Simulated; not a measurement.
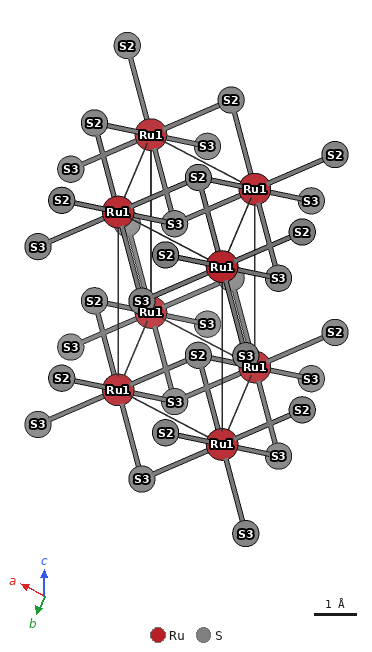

Reference structure: solid RuS₂ (built on the CdI2 type). The picture is a ball-and-stick view of the cell of the calculation, seen from a free direction.

All numbers below come from DFT PBE, scalar-relativistic, plane waves, PAW. (plane-wave cutoff 420 eV; k-point mesh 12 × 12 × 8; occupations gaussian; smearing width 0.05 eV; collinear spin)

The variant: The cell is strained by +2.0 % along a and none across it (volume +2.0 %), the atoms keeping their fractional coordinates. No relaxation follows.

The input:
```yaml
crystal:
  lattice:
    - [3.5050561518, 0.0, 0.0]
    - [-1.7525280759, 2.9759486953, 0.0]
    - [0.0, 0.0, 5.1593450393]
  atoms:
    - { symbol: Ru, position: [0.0, 0.0, 0.0], spin: 0.58 }
    - { symbol: S, position: [0.3333333333, 0.6666666667, 0.2537758778] }
    - { symbol: S, position: [0.6666666667, 0.3333333333, 0.7462241222] }
basis:
  ecutwfc: 420
  ecutrho_ratio: 4
kpoints:
  mp_grid: { grid: [12, 12, 8] }
hamiltonian:
  xc: pbe
scf:
  occupations: { method: gaussian, width: 0.05 }
output:
  forces: true
  stress: true
  eigenvalues: true
  populations: true
magnetization:
  spin_polarized: true
```

Launched with:
```bash
dft run input.yaml --threads 2 --pin off --max-ram 2662MiB --backend cpu --events-out ev --progress --plain --runs-dir out
```

### What does the calculation give for the changed structure?

The energy rises by 4.3 meV per atom. The pressure goes from 0.0 to −2.6 GPa. The principal stresses (compression positive) are −0.8 GPa roughly along [1 2 2], −3.1 GPa along [1 2 −1], −3.9 GPa along a. The largest forces, 0.25 eV/Å, act on S2 and S3; on S2 it points along [1 2 −2]. The absolute magnetisation per cell goes from 0.84 to 0.88 μB (net moment 0.83 and 0.87 μB). It is metallic before and after. Some distances before and after: Ru–S 2.377 → 2.377 to 2.402 Å. The space group (tolerance 0.01 Å) goes from P-3m1 (No. 164) to C2/m (No. 12).

Drawn alike, the variant:

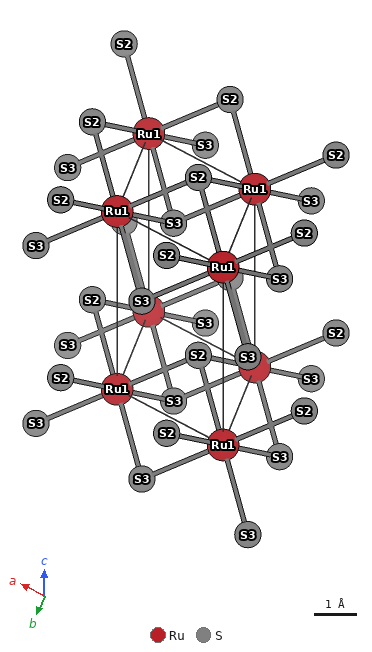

Limits of the set-up: without a dispersion correction the spacing of layers or molecules that only dispersion holds together is unreliable.

Wall time of the runs with 3 atoms in the input: PBE cell relaxation, 20 s; PBE single point, 22 s. They ran on 2 threads of Arm Neoverse V2. This isn't a like-for-like benchmark. The hosts were shared, and the program was a development build.
